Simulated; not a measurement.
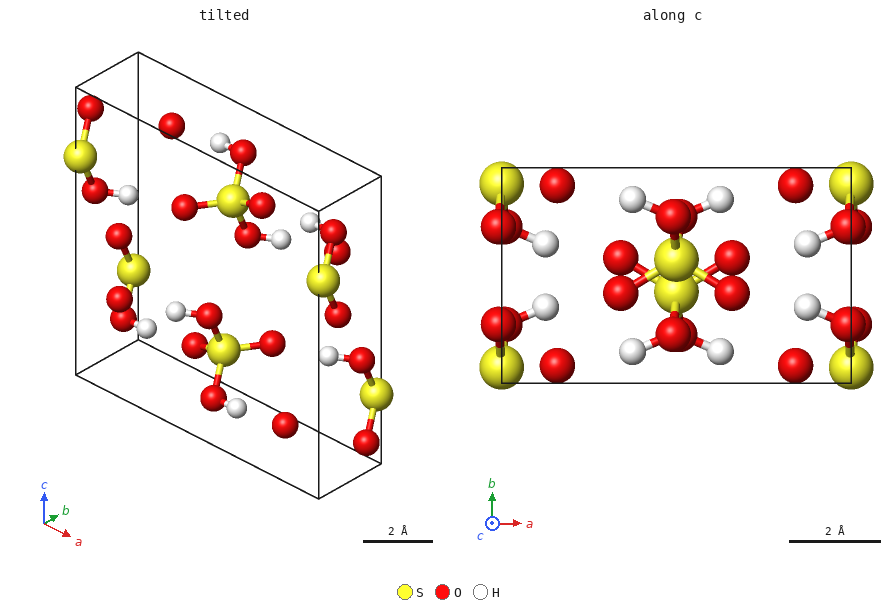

Structure drawing (ball-and-stick), viewed slightly off an axis and along the c axis. The frame is the conventional unit cell; atoms at its boundary are shown with their periodic copies. Cell: a = 8.28 Å, b = 4.76 Å, c = 8.67 Å, α = 90.00°, β = 111.39°, γ = 90.00°.

Provenance: a structure as deposited in the Crystallography Open Database; not relaxed. A calculation with the program used it as input.

> Describe the crystal.

The solid is H₂SO₄. Space group C2/c (No. 15), lattice base-centred monoclinic. The cell comprises 4 formula units: 8 H, 4 S, 16 O. Around each S lie four O in a distorted tetrahedral arrangement at about 1.4 to 1.6 Å. The H atoms are each bonded to one O at about 1.0 Å. O takes two kinds of site: 8f with one S at about 1.4 Å; 8f with one S and one H in a bent arrangement (about 1.6 Å to S, 1.0 Å to H). The bonds build separate H2SO4 groups.

Run with DFT, PAW plane waves, r2SCAN and these settings: E_cut = 500 eV, k-points about 0.31 Å⁻¹ apart, Fermi-Dirac smearing of 0.1 eV, no spin polarisation.

> How large a gap does the method give, if there is one?

An insulator at this level, with a gap of 6.83 eV on the k-mesh.

> What are the atomic charges by Bader's partition?

H +0.68 e; S +4.00 e; O -1.38 to -1.30 e.

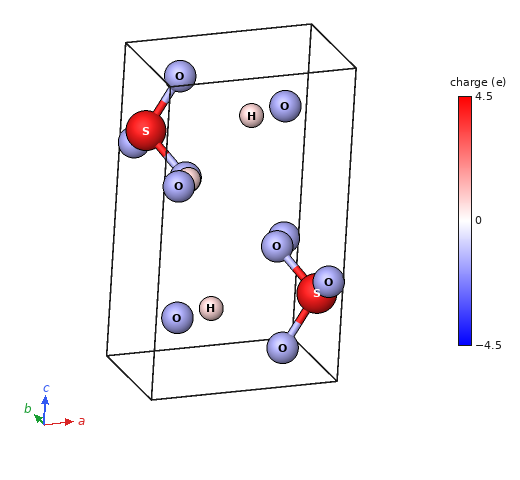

The atoms coloured by those charges. The run's cell of 14 atoms is drawn, so axes and origin can differ from the first picture.

> Has the structure come to rest?

No. The largest force is 0.94 eV/Å, on O. The pressure is -2.3 GPa, so the cell would contract.

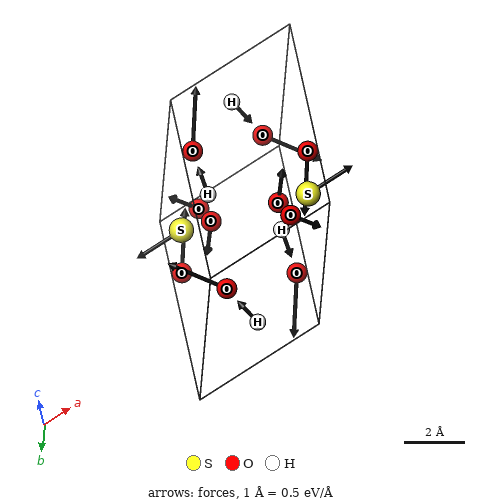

The forces as arrows. The run's cell of 14 atoms is drawn, so axes and origin can differ from the first picture.

Time and hardware: the run behind this (14 atoms in its input) took 2.9 min (wall time) on one thread (processor not recorded). The program was a development build.
